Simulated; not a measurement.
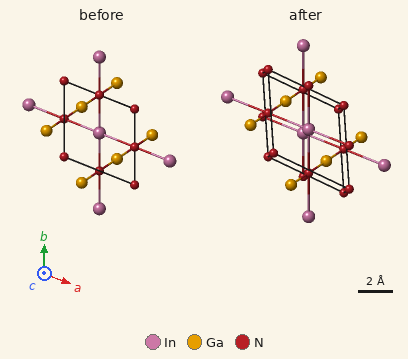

The structure of crystalline InGa2N3 (a generated structure, set up in I4/mmm) (coarse preliminary run) before (left) and after (right) a relaxation, at one scale.

The picture is a ball-and-stick view of the cell of the calculation, seen along the c axis.

Theory: DFT PBE, scalar-relativistic, plane waves, PAW. Settings: plane-wave cutoff 420 eV; k-point mesh 6 × 6 × 6; occupations gaussian; smearing width 0.1 eV; collinear spin; cell and atoms relaxed; force threshold 0.04 eV/Å; at most 70 steps.

Question: What changed between the two?

Answer: After 6 accepted moves (8 points after the start) the energy has fallen by 91.5 meV per atom. All forces vanish by symmetry, so only the cell relaxes. Pressure: 8.95 GPa at the start and 0.19 GPa at the end. At 2 points the geometry stayed and the basis and grid were re-selected for the new cell (energy shift of 21.9 meV per atom at most each time). The atoms keep their places relative to the cell (all moves are under 0.005 Å). The drawn cell changes as follows: a = b = c 5.072 → 5.494 Å (+8.3 %), α 117.3° → 112.9°, β 117.3° → 112.9°, γ 94.7° → 102.8°; the volume changes by +32.1 %. Near-neighbour distances that change, for instance: In–N 2.638 → 3.036 Å, Ga–N 1.718 → 1.714 Å. The space group stays I4/mmm (No. 139). The run took 2.3 min on 1 thread of AMD EPYC 7R43 64-Core Processor (Zen 3), with other jobs on the host, peak memory 0.58 GiB.

Limits of the set-up: without a dispersion correction the spacing of layers or molecules that only dispersion holds together is unreliable.
